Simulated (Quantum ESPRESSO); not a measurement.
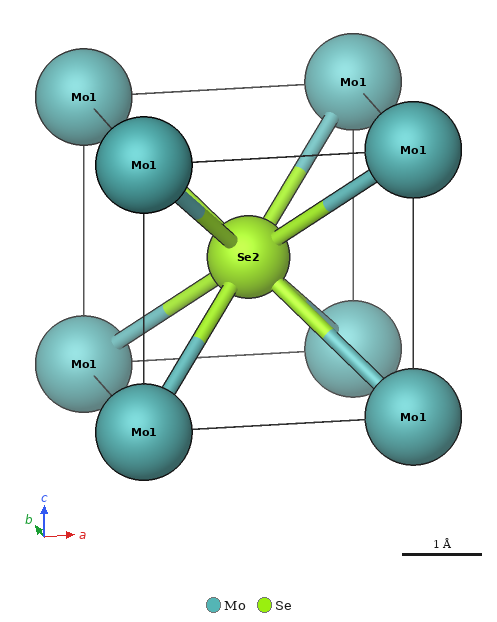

*The input geometry (ball-and-stick view of the cell of the calculation, seen slightly off an axis; atoms are numbered from 1 in the order of the input). An atom can appear more than once, as a periodic image.*

# Run report: MoSe, single-point calculation

The run: single-point calculation of MoSe (Pm-3m, 2 atoms in the cell). Method and program: Kohn-Sham DFT of a periodic cell, PBE, SSSP 1.3 efficiency PBE, no spin polarisation (Quantum ESPRESSO 7.5).

The structure was made by swapping elements on the sites of another compound; it need not be a known phase.

**Log**
```
This program is part of the open-source Quantum ESPRESSO suite
     for quantum simulation of materials; please cite
         "P. Giannozzi et al., J. Phys.:Condens. Matter 21 395502 (2009);
         "P. Giannozzi et al., J. Phys.:Condens. Matter 29 465901 (2017);
         "P. Giannozzi et al., J. Chem. Phys. 152 154105 (2020);
          URL
     in publications or presentations arising from this work. More details at

     Message from routine setup:
     using ibrav=0 with symmetry is DISCOURAGED, use correct ibrav instead

     G-vector sticks info
     --------------------
     sticks:   dense  smooth     PW     G-vecs:    dense   smooth      PW
     Sum        1533     845    253                45025    18037    3071

     Using Slab Decomposition

     bravais-lattice index     =            0
     lattice parameter (alat)  =       6.6145  a.u.
     unit-cell volume          =     289.3918 (a.u.)^3
     number of atoms/cell      =            2
     number of atomic types    =            2
     number of electrons       =        20.00
     number of Kohn-Sham states=           16
     kinetic-energy cutoff     =      60.0000  Ry
     charge density cutoff     =     440.0000  Ry
     scf convergence threshold =      4.0E-10
     mixing beta               =       0.5000
     number of iterations used =            8  plain     mixing
     Exchange-correlation= SLA  PW   PBE  PBE
                           (   1   4   3   4   0   0   0)

     celldm(1)=   6.614475  celldm(2)=   0.000000  celldm(3)=   0.000000
     celldm(4)=   0.000000  celldm(5)=   0.000000  celldm(6)=   0.000000

     crystal axes: (cart. coord. in units of alat)
               a(1) = (   1.000000   0.000000   0.000000 )
               a(2) = (   0.000000   1.000000   0.000000 )
               a(3) = (   0.000000   0.000000   1.000000 )

     reciprocal axes: (cart. coord. in units 2 pi/alat)
               b(1) = (  1.000000  0.000000  0.000000 )
               b(2) = (  0.000000  1.000000  0.000000 )
               b(3) = (  0.000000  0.000000  1.000000 )

     PseudoPot. # 1 for Mo read from file:
     Mo_ONCV_PBE-1.0.oncvpsp.upf
     Pseudo is Norm-conserving, Zval = 14.0
     Generated using ONCVPSP code by D. R. Hamann
     Using radial grid of 1526 points,  6 beta functions with:
                l(1) =   0
                l(2) =   0
                l(3) =   1
                l(4) =   1
                l(5) =   2
                l(6) =   2

     PseudoPot. # 2 for Se read from file:
     Se_pbe_v1.uspp.F.UPF
     Pseudo is Ultrasoft + core correction, Zval =  6.0
     Generated by new atomic code, or converted to UPF format
     Using radial grid of  877 points,  6 beta functions with:
                l(1) =   0
                l(2) =   0
                l(3) =   1
                l(4) =   1
                l(5) =   2
                l(6) =   2
     Q(r) pseudized with  8 coefficients,  rinner =    1.300   1.300   1.300
                                                       1.300   1.300

     atomic species   valence    mass     pseudopotential
     Mo               14.00    95.95000     Mo( 1.00)
     Se                6.00    78.97100     Se( 1.00)

     48 Sym. Ops., with inversion, found

   Cartesian axes

     site n.     atom                  positions (alat units)
         1        Mo     tau(   1) = (   0.0000000   0.0000000   0.0000000  )
         2        Se     tau(   2) = (   0.5000000   0.5000000   0.5000000  )

     number of k points=    35  Fermi-Dirac smearing, width (Ry)=  0.0037
                       cart. coord. in units 2pi/alat
        k(    1) = (   0.0000000   0.0000000   0.0000000), wk =   0.0039062
        k(    2) = (   0.0000000   0.0000000   0.1250000), wk =   0.0234375
        k(    3) = (   0.0000000   0.0000000   0.2500000), wk =   0.0234375
        k(    4) = (   0.0000000   0.0000000   0.3750000), wk =   0.0234375
        k(    5) = (   0.0000000   0.0000000  -0.5000000), wk =   0.0117188
        k(    6) = (   0.0000000   0.1250000   0.1250000), wk =   0.0468750
        k(    7) = (   0.0000000   0.1250000   0.2500000), wk =   0.0937500
        k(    8) = (   0.0000000   0.1250000   0.3750000), wk =   0.0937500
        k(    9) = (   0.0000000   0.1250000  -0.5000000), wk =   0.0468750
        k(   10) = (   0.0000000   0.2500000   0.2500000), wk =   0.0468750
        k(   11) = (   0.0000000   0.2500000   0.3750000), wk =   0.0937500
        k(   12) = (   0.0000000   0.2500000  -0.5000000), wk =   0.0468750
        k(   13) = (   0.0000000   0.3750000   0.3750000), wk =   0.0468750
        k(   14) = (   0.0000000   0.3750000  -0.5000000), wk =   0.0468750
        k(   15) = (   0.0000000  -0.5000000  -0.5000000), wk =   0.0117188
        k(   16) = (   0.1250000   0.1250000   0.1250000), wk =   0.0312500
        k(   17) = (   0.1250000   0.1250000   0.2500000), wk =   0.0937500
        k(   18) = (   0.1250000   0.1250000   0.3750000), wk =   0.0937500
        k(   19) = (   0.1250000   0.1250000  -0.5000000), wk =   0.0468750
        k(   20) = (   0.1250000   0.2500000   0.2500000), wk =   0.0937500
        k(   21) = (   0.1250000   0.2500000   0.3750000), wk =   0.1875000
        k(   22) = (   0.1250000   0.2500000  -0.5000000), wk =   0.0937500
        k(   23) = (   0.1250000   0.3750000   0.3750000), wk =   0.0937500
        k(   24) = (   0.1250000   0.3750000  -0.5000000), wk =   0.0937500
        k(   25) = (   0.1250000  -0.5000000  -0.5000000), wk =   0.0234375
        k(   26) = (   0.2500000   0.2500000   0.2500000), wk =   0.0312500
        k(   27) = (   0.2500000   0.2500000   0.3750000), wk =   0.0937500
        k(   28) = (   0.2500000   0.2500000  -0.5000000), wk =   0.0468750
        k(   29) = (   0.2500000   0.3750000   0.3750000), wk =   0.0937500
        k(   30) = (   0.2500000   0.3750000  -0.5000000), wk =   0.0937500
        k(   31) = (   0.2500000  -0.5000000  -0.5000000), wk =   0.0234375
        k(   32) = (   0.3750000   0.3750000   0.3750000), wk =   0.0312500
        k(   33) = (   0.3750000   0.3750000  -0.5000000), wk =   0.0468750
        k(   34) = (   0.3750000  -0.5000000  -0.5000000), wk =   0.0234375
        k(   35) = (  -0.5000000  -0.5000000  -0.5000000), wk =   0.0039062

     Dense  grid:    45025 G-vectors     FFT dimensions: (  45,  45,  45)

     Smooth grid:    18037 G-vectors     FFT dimensions: (  36,  36,  36)

     Initial potential from superposition of free atoms

     starting charge      19.9989, renormalised to      20.0000
     Starting wfcs are   14 randomized atomic wfcs +    2 random wfcs

     Self-consistent Calculation

     iteration #  1     ecut=    60.00 Ry     beta= 0.50
     Davidson diagonalization with overlap
     ethr =  1.00E-02,  avg # of iterations =  3.3

     Threshold (ethr) on eigenvalues was too large:
     Diagonalizing with lowered threshold

     Davidson diagonalization with overlap
     ethr =  1.11E-04,  avg # of iterations =  2.8

     total energy              =    -180.62650737 Ry
     estimated scf accuracy    <       0.02227847 Ry

     iteration #  2     ecut=    60.00 Ry     beta= 0.50
     Davidson diagonalization with overlap
     ethr =  1.11E-04,  avg # of iterations =  2.3

     total energy              =    -180.63000648 Ry
     estimated scf accuracy    <       0.02791094 Ry

     iteration #  3     ecut=    60.00 Ry     beta= 0.50
     Davidson diagonalization with overlap
     ethr =  1.11E-04,  avg # of iterations =  1.7

     total energy              =    -180.63476677 Ry
     estimated scf accuracy    <       0.00049381 Ry

     iteration #  4     ecut=    60.00 Ry     beta= 0.50
     Davidson diagonalization with overlap
     ethr =  2.47E-06,  avg # of iterations =  3.5

     total energy              =    -180.63485766 Ry
     estimated scf accuracy    <       0.00005119 Ry

     iteration #  5     ecut=    60.00 Ry     beta= 0.50
     Davidson diagonalization with overlap
     ethr =  2.56E-07,  avg # of iterations =  3.3

     total energy              =    -180.63487052 Ry
     estimated scf accuracy    <       0.00000211 Ry

     iteration #  6     ecut=    60.00 Ry     beta= 0.50
     Davidson diagonalization with overlap
     ethr =  1.05E-08,  avg # of iterations =  3.5

     total energy              =    -180.63487124 Ry
     estimated scf accuracy    <       0.00000003 Ry

     iteration #  7     ecut=    60.00 Ry     beta= 0.50
     Davidson diagonalization with overlap
     ethr =  1.43E-10,  avg # of iterations =  4.1

     total energy              =    -180.63487126 Ry
     estimated scf accuracy    <          7.4E-09 Ry

     iteration #  8     ecut=    60.00 Ry     beta= 0.50
     Davidson diagonalization with overlap
     ethr =  3.71E-11,  avg # of iterations =  1.8

     End of self-consistent calculation

          k = 0.0000 0.0000 0.0000 (  2301 PWs)   bands (ev):

   -49.8747 -23.8452 -23.8452 -23.8452  -2.9257   9.3591   9.3591   9.8518
     9.8518   9.8518  11.8725  11.8725  11.8725  12.2126  19.8342  19.8342

          k = 0.0000 0.0000 0.1250 (  2269 PWs)   bands (ev):

   -49.8740 -23.8571 -23.8442 -23.8442  -2.8169   8.2388   9.4276   9.6316
     9.6316  10.2092  11.8959  12.1910  12.1910  13.1648  19.4624  20.2189

          k = 0.0000 0.0000 0.2500 (  2268 PWs)   bands (ev):

   -49.8725 -23.8857 -23.8417 -23.8417  -2.5306   6.6403   9.2339   9.2339
     9.6031  10.9910  11.9534  12.8782  12.8782  14.4385  18.6516  20.5570

          k = 0.0000 0.0000 0.3750 (  2272 PWs)   bands (ev):

   -49.8709 -23.9142 -23.8392 -23.8392  -2.2005   5.4345   8.9269   8.9269
     9.7958  12.0077  12.0123  13.5873  13.5873  15.2210  17.9204  19.2254

          k = 0.0000 0.0000-0.5000 (  2272 PWs)   bands (ev):

   -49.8702 -23.9259 -23.8381 -23.8381  -2.0461   4.9788   8.8153   8.8153
     9.8816  12.0371  12.5740  13.9217  13.9217  15.4869  17.6323  18.3750

          k = 0.0000 0.1250 0.1250 (  2261 PWs)   bands (ev):

   -49.8734 -23.8564 -23.8556 -23.8431  -2.7137   8.1294   8.4527   9.5265
     9.7899  10.7838  11.7316  11.8636  12.5479  14.1698  19.5988  20.2513

          k = 0.0000 0.1250 0.2500 (  2272 PWs)   bands (ev):

   -49.8718 -23.8845 -23.8533 -23.8407  -2.4436   6.7352   8.4566   9.2802
     9.9237  11.2599  11.7035  12.2124  13.0578  15.3938  19.1197  19.7667

          k = 0.0000 0.1250 0.3750 (  2270 PWs)   bands (ev):

   -49.8702 -23.9127 -23.8506 -23.8382  -2.1346   5.5983   8.4890   9.0500
     9.9542  11.7947  12.0341  12.7607  13.4762  16.1123  18.0126  18.5629

          k = 0.0000 0.1250-0.5000 (  2278 PWs)   bands (ev):

   -49.8696 -23.9244 -23.8495 -23.8372  -1.9913   5.1668   8.4825   8.9595
     9.9725  11.8489  12.5472  12.9831  13.6454  16.5701  16.9284  18.3573

          k = 0.0000 0.2500 0.2500 (  2266 PWs)   bands (ev):

   -49.8702 -23.8823 -23.8805 -23.8383  -2.2183   6.7336   7.5571   9.3656
    10.1596  11.4067  11.7206  11.7525  13.1797  16.1658  18.5866  20.2132

          k = 0.0000 0.2500 0.3750 (  2269 PWs)   bands (ev):

   -49.8687 -23.9093 -23.8783 -23.8359  -1.9666   6.0334   7.6172   9.3934
    10.1270  11.3770  11.8381  12.2509  13.0475  15.8323  18.0834  20.3697

          k = 0.0000 0.2500-0.5000 (  2270 PWs)   bands (ev):

   -49.8680 -23.9208 -23.8770 -23.8349  -1.8524   5.6884   7.7359   9.3842
    10.0639  11.4507  11.9888  12.5120  12.9149  15.5355  17.8444  20.2805

          k = 0.0000 0.3750 0.3750 (  2266 PWs)   bands (ev):

   -49.8671 -23.9063 -23.9054 -23.8336  -1.7835   6.4579   6.9818   9.8392
     9.9599  11.1013  11.5071  12.3806  12.4720  15.0850  18.8990  20.6363

          k = 0.0000 0.3750-0.5000 (  2260 PWs)   bands (ev):

   -49.8665 -23.9172 -23.9044 -23.8326  -1.7025   6.3824   7.0531   9.7653
    10.0634  11.1091  11.3999  11.9468  12.6403  14.8771  19.1082  20.5517

          k = 0.0000-0.5000-0.5000 (  2216 PWs)   bands (ev):

   -49.8658 -23.9157 -23.9157 -23.8317  -1.6366   6.7845   6.7845   9.4368
    10.9152  10.9800  10.9800  11.2061  12.7725  14.7516  20.0498  20.0498

          k = 0.1250 0.1250 0.1250 (  2253 PWs)   bands (ev):

   -49.8727 -23.8558 -23.8545 -23.8545  -2.6153   8.1532   8.4471   8.4471
    10.4996  10.4996  12.0265  12.1682  12.1682  14.9182  20.0564  20.0564

          k = 0.1250 0.1250 0.2500 (  2275 PWs)   bands (ev):

   -49.8712 -23.8832 -23.8527 -23.8519  -2.3584   6.8520   8.4026   8.6170
    10.1980  11.1377  11.7179  12.3667  12.9192  15.8278  19.5501  19.7081

          k = 0.1250 0.1250 0.3750 (  2271 PWs)   bands (ev):

   -49.8696 -23.9113 -23.8500 -23.8493  -2.0665   5.7540   8.3161   8.8780
    10.0986  11.4789  11.9749  12.4859  13.6136  16.2531  18.1853  19.0316

          k = 0.1250 0.1250-0.5000 (  2260 PWs)   bands (ev):

   -49.8689 -23.9230 -23.8489 -23.8482  -1.9320   5.3380   8.2702   8.9623
    10.0926  11.5974  12.1526  12.5949  13.9239  16.6857  17.1211  18.9880

          k = 0.1250 0.2500 0.2500 (  2266 PWs)   bands (ev):

   -49.8696 -23.8811 -23.8793 -23.8497  -2.1382   6.9165   7.5165   8.6434
    10.3740  11.0737  11.7855  12.2561  13.1211  16.0412  19.1548  20.4025

          k = 0.1250 0.2500 0.3750 (  2273 PWs)   bands (ev):

   -49.8680 -23.9080 -23.8772 -23.8472  -1.8923   6.1576   7.5550   8.9140
    10.3071  11.1838  11.5766  12.4499  13.4092  15.8421  18.3181  19.6809

          k = 0.1250 0.2500-0.5000 (  2266 PWs)   bands (ev):

   -49.8674 -23.9194 -23.8759 -23.8461  -1.7809   5.8012   7.6144   9.1264
    10.2494  11.2319  11.3657  12.6302  13.6075  15.7169  17.9660  19.0959

          k = 0.1250 0.3750 0.3750 (  2257 PWs)   bands (ev):

   -49.8665 -23.9050 -23.9041 -23.8447  -1.7017   6.5175   6.8974   9.1042
    10.2058  11.2214  11.2292  12.5786  13.0629  15.2188  18.5159  19.7129

          k = 0.1250 0.3750-0.5000 (  2276 PWs)   bands (ev):

   -49.8658 -23.9158 -23.9031 -23.8437  -1.6169   6.3792   6.9502   9.2921
     9.9850  11.1373  11.2138  12.6957  12.9518  14.9674  18.7379  19.2548

          k = 0.1250-0.5000-0.5000 (  2272 PWs)   bands (ev):

   -49.8652 -23.9144 -23.9144 -23.8427  -1.5444   6.6814   6.6814   9.3337
     9.7468  11.2274  11.2274  12.5557  12.7810  14.7604  19.1297  19.1297

          k = 0.2500 0.2500 0.2500 (  2256 PWs)   bands (ev):

   -49.8680 -23.8789 -23.8765 -23.8765  -1.9313   7.4110   7.4110   7.4181
    10.8250  10.8250  11.5529  12.9790  12.9790  15.7214  19.4910  19.4910

          k = 0.2500 0.2500 0.3750 (  2270 PWs)   bands (ev):

   -49.8665 -23.9047 -23.8751 -23.8736  -1.7010   6.4412   7.2974   8.0570
    10.7455  11.0925  11.2632  12.7743  13.6718  15.6915  18.1247  18.5067

          k = 0.2500 0.2500-0.5000 (  2278 PWs)   bands (ev):

   -49.8658 -23.9160 -23.8739 -23.8725  -1.5970   6.0745   7.2487   8.4111
    10.7370  10.9195  11.2417  12.7872  14.0136  15.8891  17.5388  17.7881

          k = 0.2500 0.3750 0.3750 (  2281 PWs)   bands (ev):

   -49.8649 -23.9018 -23.9010 -23.8716  -1.4890   6.6177   6.7061   7.8471
    10.7477  11.2941  11.4923  12.9293  13.6464  15.4534  17.3148  18.0544

          k = 0.2500 0.3750-0.5000 (  2282 PWs)   bands (ev):

   -49.8643 -23.9126 -23.9001 -23.8704  -1.3937   6.3454   6.7181   7.8950
    10.6724  11.4895  11.6181  12.8467  13.8101  15.2083  17.3264  17.5164

          k = 0.2500-0.5000-0.5000 (  2284 PWs)   bands (ev):

   -49.8636 -23.9112 -23.9112 -23.8693  -1.3026   6.4553   6.4553   7.7470
    10.6324  11.9081  11.9081  12.8017  13.5413  14.7494  17.4385  17.4385

          k = 0.3750 0.3750 0.3750 (  2290 PWs)   bands (ev):

   -49.8634 -23.8990 -23.8979 -23.8979  -1.2500   6.5293   6.5293   6.9955
    11.4784  11.7256  11.7256  13.5701  13.5701  15.4934  16.4892  16.4892

          k = 0.3750 0.3750-0.5000 (  2288 PWs)   bands (ev):

   -49.8627 -23.9093 -23.8974 -23.8966  -1.1411   6.2844   6.4596   6.8763
    11.7549  11.8093  12.3865  13.0405  14.1381  15.4984  15.6028  16.2643

          k = 0.3750-0.5000-0.5000 (  2288 PWs)   bands (ev):

   -49.8621 -23.9080 -23.9080 -23.8957  -1.0254   6.2535   6.2535   6.6020
    11.9120  12.8225  12.9232  12.9232  14.0441  14.5784  15.7385  15.7385

          k =-0.5000-0.5000-0.5000 (  2272 PWs)   bands (ev):

   -49.8615 -23.9066 -23.9066 -23.9066  -0.8968   6.1755   6.1755   6.1755
    12.8312  12.8312  14.1936  14.1936  14.1936  14.2327  14.2327  14.2327

     the Fermi energy is    11.4751 ev

!    total energy              =    -180.63487127 Ry
     estimated scf accuracy    <          4.8E-12 Ry
     smearing contrib. (-TS)   =      -0.00211444 Ry
     internal energy E=F+TS    =    -180.63275683 Ry

     The total energy is F=E-TS. E is the sum of the following terms:
     one-electron contribution =     -46.06148227 Ry
     hartree contribution      =      30.32656927 Ry
     xc contribution           =     -45.01255853 Ry
     ewald contribution        =    -119.88528529 Ry

     convergence has been achieved in   8 iterations

     Computing stress (Cartesian axis) and pressure

          total   stress  (Ry/bohr**3)                   (kbar)     P=     -262.35
  -0.00178339   0.00000000   0.00000000         -262.35        0.00        0.00
   0.00000000  -0.00178339   0.00000000            0.00     -262.35        0.00
   0.00000000   0.00000000  -0.00178339            0.00        0.00     -262.35

=------------------------------------------------------------------------------=
   JOB DONE.
=------------------------------------------------------------------------------=
```

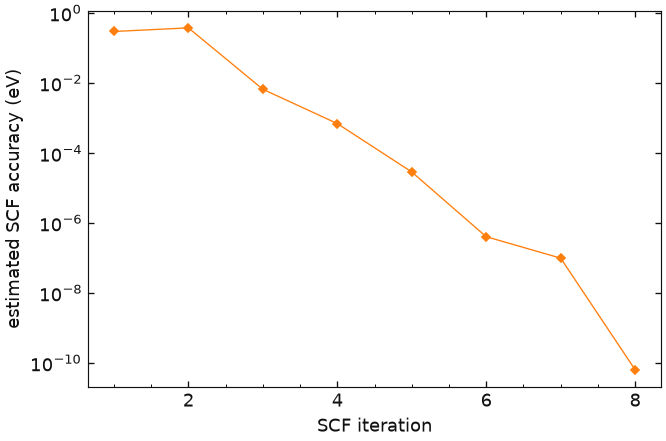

*Convergence of the self-consistent field: estimated SCF accuracy against the iteration.*

The field takes 8 iterations in all.

The run was set up as follows.

**Input**
```
&CONTROL
  calculation = 'scf'
  prefix = 'pwscf'
  outdir = './tmp'
  pseudo_dir = './pseudo'
  tstress = .true.
  disk_io = 'nowf'
/
&SYSTEM
  ibrav = 0
  nat = 2
  ntyp = 2
  ecutwfc = 60
  ecutrho = 440
  nbnd = 16
  occupations = 'smearing'
  smearing = 'fd'
  degauss = 0.00367493
/
&ELECTRONS
  conv_thr = 4d-10
  electron_maxstep = 120
  mixing_beta = 0.5
/
ATOMIC_SPECIES
Mo    95.9500 Mo_ONCV_PBE-1.0.oncvpsp.upf
Se    78.9710 Se_pbe_v1.uspp.F.UPF
CELL_PARAMETERS angstrom
   3.5002295900    0.0000000000    0.0000000000
   0.0000000000    3.5002295900    0.0000000000
   0.0000000000    0.0000000000    3.5002295900
ATOMIC_POSITIONS crystal
Mo     0.0000000000    0.0000000000    0.0000000000
Se     0.5000000000    0.5000000000    0.5000000000
K_POINTS automatic
8 8 8 0 0 0
```

Command:
```bash
OMP_NUM_THREADS=1 pw.x -in pw.in > pw.out
```

**Key numbers**

| quantity | value |
| --- | --- |
| outcome | converged |
| space group (tolerance 0.01 Å) | Pm-3m (221) |
| electrons treated | 20 |
| free energy | −2457.6626 eV |
| Fermi energy | 11.475 eV |
| gap on the k-point mesh | none (metallic) |
| pressure | −26.23 GPa |
| hardware | 1 thread of Arm Neoverse V1, 112 GiB of memory available, shared host |
| wall time | 22 s |
| peak memory | 0.2 GiB |

**Notes**

The cell is under a tension of 26 GPa at this level, so it is not at its volume of zero pressure.
